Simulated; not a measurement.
System: AlP, space group P6_3mc (No. 186) (cell built by us, not taken from a database).

The given structure:
```xyz
4
Lattice="3.9439 0.0000 0.0000 -1.9719 3.4155 0.0000 0.0000 0.0000 6.2939" Properties=species:S:1:pos:R:3 pbc="T T T"
Al    0.0000    2.2770   -0.0118
Al    1.9719    1.1385    3.1351
P     0.0000    2.2770    2.3720
P     1.9719    1.1385    5.5190
```

Computed with an electronic-structure code: Born effective charges by linear response at the zone centre, in units of the proton charge, Cartesian axes of the given cell; DFT, r2SCAN, plane waves, PAW. Level: r2SCAN, no spin polarisation.

periodic directions 3; potentials PAW; wave cutoff 500 eV; k mesh 6×6×4.

What does the calculation give for the mean Born effective charge of each atom? The cases: Al 1; Al 2; P 1; P 2.

All are equal in size, 2.27 e, and the charges add up to 0.00 e. The diagonal components of each atom differ by at most 0.12 e.

```csv
atom,mean Born effective charge (e),Born charge xx (e),Born charge zz (e)
Al 1,2.27,2.233,2.352
Al 2,2.27,2.233,2.352
P 1,-2.27,-2.233,-2.352
P 2,-2.27,-2.233,-2.352
```

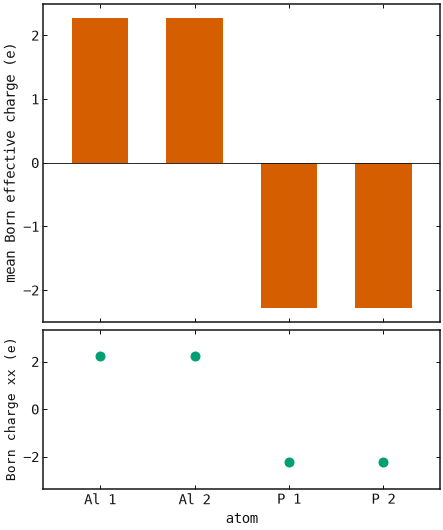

Time and hardware: the run behind this (4 atoms in its input) took 51 s of wall time on 2 threads of AMD EPYC 7R13 (Zen 3), with a peak memory of 1.2 GiB. Command: `dft run input.yaml --threads 2 --pin off --max-ram 29491MiB --backend cpu --events-out ev --progress --plain --runs-dir out`. The host was shared, so the time is rough. The program was a development build.
